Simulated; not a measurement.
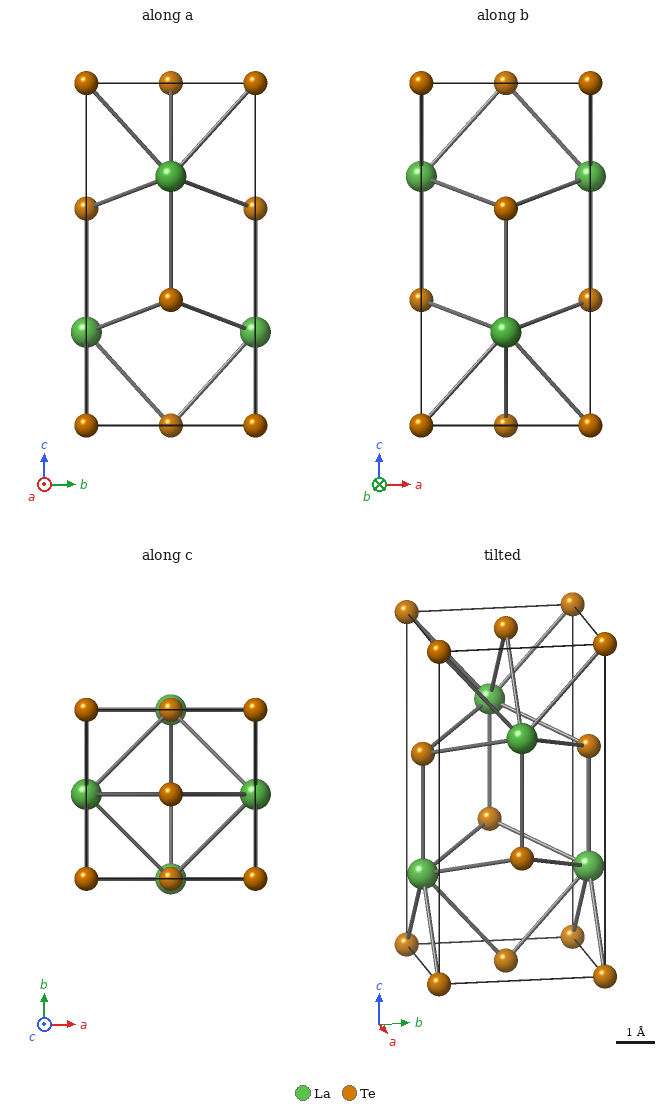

The image is a ball-and-stick drawing of a crystal, viewed along the a axis, along the b axis, along the c axis and slightly off an axis. Lines trace the edges of the conventional unit cell.

Lattice parameters: a = 4.5483 Å, b = 4.5483 Å, c = 9.2135 Å, α = 90.000°, β = 90.000°, γ = 90.000°.

### Write down what is shown as a CIF with its space group and independent sites, with free fractional coordinates to two decimals.

```cif
data_structure
_symmetry_space_group_name_H-M 'P 4/n m m :1'
_symmetry_Int_Tables_number 129
_cell_length_a 4.5483
_cell_length_b 4.5483
_cell_length_c 9.2135
_cell_angle_alpha 90.000
_cell_angle_beta 90.000
_cell_angle_gamma 90.000
_cell_volume 190.60
loop_
_atom_site_label
_atom_site_type_symbol
_atom_site_symmetry_multiplicity
_atom_site_Wyckoff_symbol
_atom_site_fract_x
_atom_site_fract_y
_atom_site_fract_z
_atom_site_occupancy
La1 La 2 c 0.50 0.00 0.27 1
Te1 Te 2 c 0.50 0.00 0.63 1
Te2 Te 2 a 0.00 0.00 0.00 1
```

Starting structure: a structure type known for this compound. The cell was then set to another volume. It was relaxed at fixed volume with DFT HSE06, scalar-relativistic, plane waves, PAW.

Timing: the HSE06 fixed-volume relaxation behind this (6 atoms in its input) needed 6.1 min on 4 threads of Arm Neoverse V1, with a peak memory of 5.7 GiB. The command was `dft run input.yaml --threads 4 --pin off --max-ram 8192MiB --backend cpu --events-out ev --progress --plain --runs-dir out`. The host was shared with other jobs. The program was a development build.
